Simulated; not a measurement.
# ScAl3N3: what the fields show

Input

```
crystal:
  lattice:
    - [5.1767169811, -1.5986480141, -0.0347177208]
    - [5.1767169811, 1.5986480141, -0.0347177208]
    - [-0.9566471147, 0.0, 5.6213631936]
  atoms:
    - { symbol: Sc, position: [0.060419408, 0.060419408, 0.6831825848] }
    - { symbol: Al, position: [0.3011322378, 0.3011322378, 0.4311348015] }
    - { symbol: Al, position: [0.5654247743, 0.5654247743, 0.1952909017] }
    - { symbol: Al, position: [0.818780204, 0.818780204, 0.9371057974] }
    - { symbol: "N", position: [1.0022152573, 1.0022152573, 0.0211104811] }
    - { symbol: "N", position: [0.2654775165, 0.2654775165, 0.7597176223] }
    - { symbol: "N", position: [0.4865505421, 0.4865505421, 0.4724587911] }
basis:
  ecutwfc: 420
kpoints:
  mp_grid: { grid: [10, 10, 6] }
  band_path:
    path:
      - [[0.0, 0.0, 0.0], [-0.27458826, 0.27458826, 0.0]]
      - [[0.27458826, 0.72541174, 0.0], [0.5, 0.5, 0.0], [0.0, 0.0, 0.0], [0.5, 0.5, -0.5], [0.2668031, 0.7331969, -0.5]]
      - [[-0.2668031, 0.2668031, -0.5], [0.0, 0.0, -0.5], [0.0, 0.0, 0.0]]
      - [[0.0, 0.5, -0.5], [0.0, 0.0, 0.0], [0.0, 0.5, 0.0]]
    npoints: 14
hamiltonian:
  xc: pbe
scf:
  occupations: { method: gaussian, width: 0.1 }
  n_extra_bands: 17
output:
  forces: true
  stress: true
  eigenvalues: true
  populations: true
  dos: { projected: true, de: 0.02, nscf_kmesh: { grid: [12, 12, 8] } }
  bader: true
  write_density: true
  write_potential: true
  elf: true
  volumetric_format: npy
```

Run with:

```sh
dft run input.yaml --threads 1 --pin off --max-ram 2560MiB --backend cpu --events-out ev --progress --plain --runs-dir out
```

Below, planes, directions and counts refer to the conventional cell (a = 10.35 Å, b = 3.20 Å, c = 5.70 Å, α = 90.00°, β = 100.04°, γ = 90.00°).

Space group Cm; a cell that goes back to a database of computed crystals (as listed there, or changed since), not necessarily the ambient phase; a generated structure, not necessarily the stable one; computed without spin polarisation.

These are results of DFT PBE, scalar-relativistic, plane waves, PAW, not measurements.

The density is the valence pseudo-density of a PAW calculation; it isn't the true density close to the nuclei.

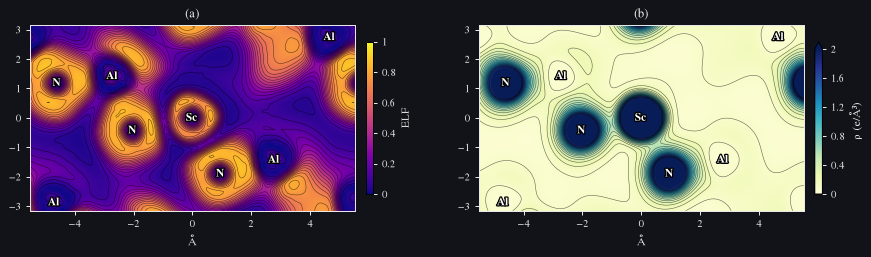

Figure 1. (a) ELF; (b) valence electron density on the (010) plane of the conventional cell.

Question: What does the map show?

Answer: The section cuts through Sc, Al and N sites. Al–N (1.88 Å): ρ at the midpoint is about 0.69 e/Å³; the ELF peaks at about 0.85 in the valence shell of N, 0.7 Å from its nucleus, and is about 0.85 at the midpoint. Sc–N (2.09 Å): ρ is about 0.59 e/Å³ halfway; the ELF peaks at about 0.85 in the valence shell of N, 0.7 Å from its nucleus, and is about 0.25 at the midpoint (no localised pair shows between them). Al–N (1.89 Å): ρ at the midpoint is about 0.65 e/Å³; the ELF peaks at about 0.85 in the valence shell of N, 0.7 Å from its nucleus, and is about 0.85 at the midpoint. Al–N (1.97 Å): the density is about 0.57 e/Å³ at the midpoint; the ELF peaks at about 0.85 in the valence shell of N, 0.7 Å from its nucleus, and is about 0.80 at the midpoint. Sc–N (2.12 Å): the density is about 0.55 e/Å³ at the midpoint; the ELF peaks at about 0.85 in the valence shell of N, 0.7 Å from its nucleus, and is about 0.25 at the midpoint: no localised pair shows between them. Between the atoms the lowest density in this plane is 0.04 e/Å³. The ELF also peaks beside Al, away from the bonds: lone-pair regions. The features right at Sc lie inside the PAW spheres, where the map follows smoothed inner orbitals and isn't to be read closely.

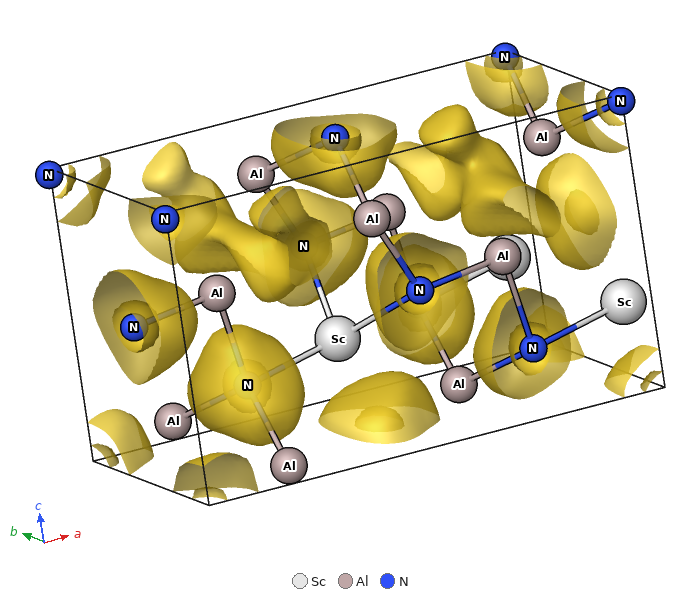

Figure 2. Isosurface of the ELF at 0.7 (yellow), seen at an oblique angle. Only the valence region is drawn (cores and ρ < 0.01 e/Å³ removed). Sticks mark near contacts.

Question: Identify the bonds, lone pairs and shells in this picture.

Answer: The surface consists of six regions on N in which the atom's valence shell and bonds are merged and channels that run through the cell in one direction, counted in one cell of 14 atoms. Regions shared between cells count once. Along the contacts the grid gives the following. Sc–N (2.06 Å): the ELF peaks at about 0.85 in the valence shell of N, 0.6 Å from its nucleus, and is about 0.25 at the midpoint: no shared electron pair shows on this line.

Question: What Bader charges does the calculation give?

Answer: Electrons move from Sc and Al towards N. Bader charges: Sc +1.79, Al +0.99 to +1.97 and N −2.29 to −2.11 e.

Question: Does the calculation give a band gap?

Answer: It is gapless in this calculation (a metal or semimetal).

The PBE single point behind this (7 atoms in its input) took 4.7 min (wall time) on one thread of Arm Neoverse V1, with a peak memory of 0.88 GiB. The host was shared, and the program was a development build.
